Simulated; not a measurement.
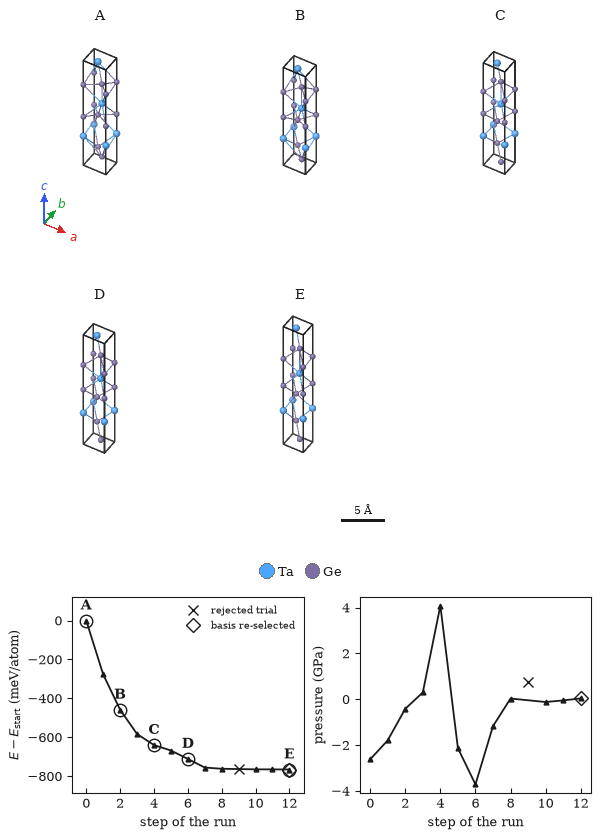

Frames of a relaxation of a crystal of TaGe$_{2}$ (a generated structure, set up in R3m) (coarse preliminary run), marked on the history of the run. The picture is a ball-and-stick view of the conventional cell (3 times the calculation's cell), seen from a free direction. Lengths and directions refer to the drawn axes.

These are results of DFT PBE, scalar-relativistic, plane waves, PAW, not measurements.

The input:
```yaml
crystal:
  lattice:
    - [2.02337412, 1.16819559, 4.46798776]
    - [-2.02337412, 1.16819559, 4.46798776]
    - [0.0, -2.33639118, 4.46798776]
  atoms:
    - { symbol: Ta, position: [0.72206492, 0.72206492, 0.72206492] }
    - { symbol: Ge, position: [0.53627109, 0.53627109, 0.53627109] }
    - { symbol: Ge, position: [0.23025278, 0.23025278, 0.23025278] }
basis:
  ecutwfc: 420
kpoints:
  mp_grid: { grid: [6, 6, 6] }
hamiltonian:
  xc: pbe
scf:
  occupations: { method: gaussian, width: 0.1 }
  lower_state_search: "off"
output:
  forces: true
  stress: true
  eigenvalues: true
relax:
  adjacent_minimum: "off"
  f_tol: 0.04
  max_steps: 70
  cell: { stress_tol: 0.4 }
```

Run as
```bash
dft run input.yaml --threads 1 --pin off --max-ram 2560MiB --backend cpu --events-out ev --progress --plain --runs-dir out
```

What happens along the run?

The largest move relative to the cell is that of Ge3, 0.64 Å along −c. Largest moves by element: Ge 0.64 Å, Ta 0.13 Å. Cell: a = b 4.047 → 3.556 Å (−12.1 %), c 13.404 → 15.059 Å (+12.3 %). Volume −13.2 %. Among the contacts that change: Ta1–Ge2 2.490 → 3.177 Å, Ta1–Ge3 3.309 → 3.980 Å, Ta1–Ge3 (another image) 3.158 → 2.609 Å, Ta1–Ge2 (another image) 3.061 → 2.759 Å. Bond angles that change, for instance: Ge2–Ge3–Ge2 117.6° → 87.0°, Ta1–Ge3–Ge2 118.0° → 133.4°, Ta1–Ge3–Ta1 79.7° → 85.9°. The space group stays R3m (No. 160). Over 10 accepted moves (12 points after the start) the energy falls by 765 meV per atom. The largest force component goes from 3.3 to 0.0064 eV/Å. The pressure goes from −2.62 to 0.04 GPa. The line search rejected the trial step at point 9 of the run, counted from 0. The SCF was repeated once at an unchanged geometry on a basis and grid sized afresh for the cell, which shifted the energy by 0.6 meV per atom at most. The run took 68 s on 1 thread of Intel(R) Xeon(R) Platinum 8259CL CPU @ 2.50GHz (Skylake/Cascade Lake) (shared host), peak memory 0.48 GiB. Energy changes below include the shifts from bases selected anew. From step 0 to 2: Ge2 moves most (0.33 Å), volume −9.8 %, energy −458 meV per atom. From step 2 to 4: Ge3 moves most (0.38 Å), volume −2.0 %, energy −181 meV per atom. From step 4 to 6: Ge2 moves most (0.07 Å), volume +3.9 %, energy −71.3 meV per atom. From step 6 to 12: Ge3 moves most (0.03 Å), volume −5.4 %, energy −54.4 meV per atom.

```csv
step,"E − E(0), meV/atom","largest force component, eV/Å","pressure, GPa","volume, Å³/atom",note
0,0.00,3.3325,-2.62,21.122,
1,-276.74,1.7446,-1.79,19.846,
2,-458.17,1.5344,-0.41,19.043,
3,-582.80,0.8997,0.30,18.756,
4,-639.67,0.8429,4.08,18.653,
5,-667.71,0.4115,-2.13,19.392,
6,-710.96,0.2222,-3.71,19.373,
7,-755.29,0.4729,-1.17,18.501,
8,-761.58,0.3534,0.03,18.376,
9,-760.29,0.4201,0.74,18.186,rejected
10,-764.57,0.0215,-0.12,18.325,
11,-764.72,0.0067,-0.05,18.326,
12,-765.36,0.0064,0.04,18.326,"same geometry, new basis"
```
